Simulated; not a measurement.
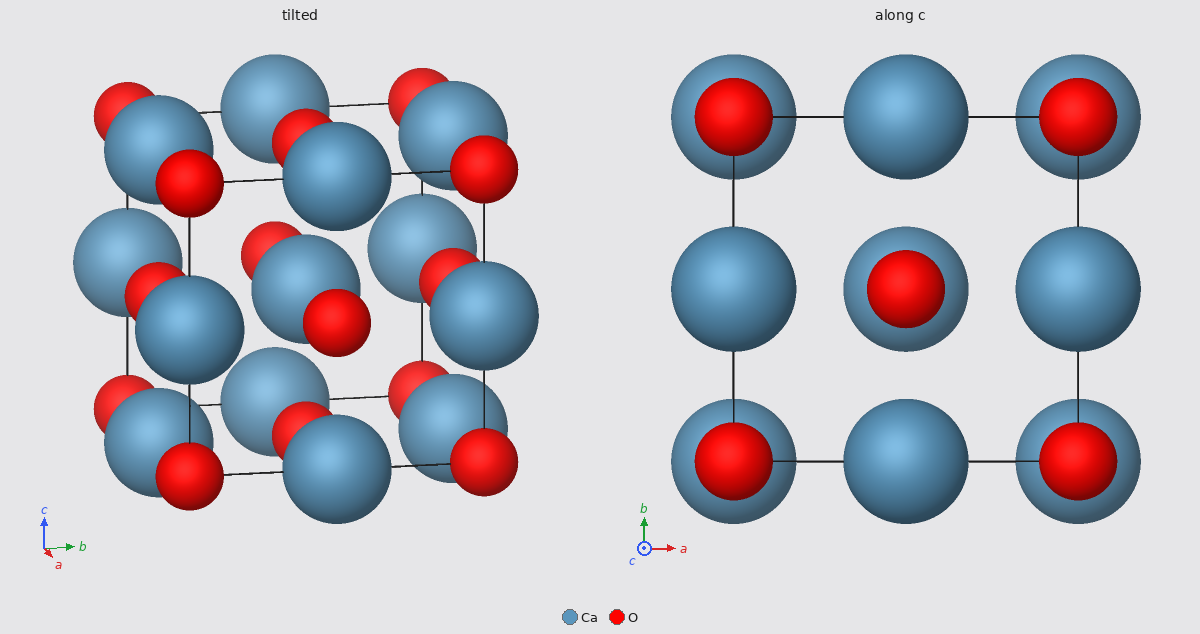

Structure drawing (spheres-only), viewed slightly off an axis and along the c axis. The wireframe shows the conventional unit cell.

CaO, rock salt (NaCl type), space group Fm-3m (No. 225), a = 4.830 Å, b = 4.830 Å, c = 4.830 Å, α = 90.00°, β = 90.00°, γ = 90.00°. The model was built from a structure type filled with these elements by a generator (whether the compound takes this form wasn't checked). Earlier steps of the study may have refined or changed the cell and positions. A calculation with the program used it as input.

This one geometry was computed with an electronic-structure code (DFT, plane waves, PAW) at four levels of theory: HSE06, PBE, r2SCAN and LDA.

Question: Which level gives the highest pressure at this volume, and what does that say about its equilibrium volume?

Answer: Highest: PBE (0.0 GPa), which points to the largest equilibrium volume. Lowest, with the smallest volume: LDA (-8.4 GPa). Levels within 0.5 GPa of each other can't be told apart.

Question: How does the band gap change with the level of theory?

Answer: LDA: a gap of 3.49 eV, indirect; PBE: a gap of 3.66 eV, indirect; r2SCAN: a gap of 4.20 eV, indirect; HSE06: a gap of 5.31 eV, indirect.

Question: Collect the results in a table.

Answer:
| level | cutoff (eV) | k-mesh of the run's cell | gap (eV) | pressure (GPa) |
| --- | --- | --- | --- | --- |
| HSE06 | 420 | 6×6×6 | 5.31 | -2.2 |
| PBE | 420 | 8×8×8 | 3.66 | 0.0 |
| r2SCAN | 500 | 8×8×8 | 4.20 | -2.5 |
| LDA | 420 | 8×8×8 | 3.49 | -8.4 |

Gaps are taken on the k-mesh or band path of each run.

Wall time of the runs with 2 atoms in the input: LDA single point, 8.1 s; PBE single point, 8.1 s; r2SCAN single point, 10 s; HSE06 single point, 75 s. They ran on one thread of Arm Neoverse V2. Launch command: `dft run input.yaml --threads 1 --pin off --max-ram 2048MiB --backend cpu --events-out ev --progress --plain --runs-dir out`. This isn't a like-for-like benchmark. The hosts were shared, and the program was a development build.
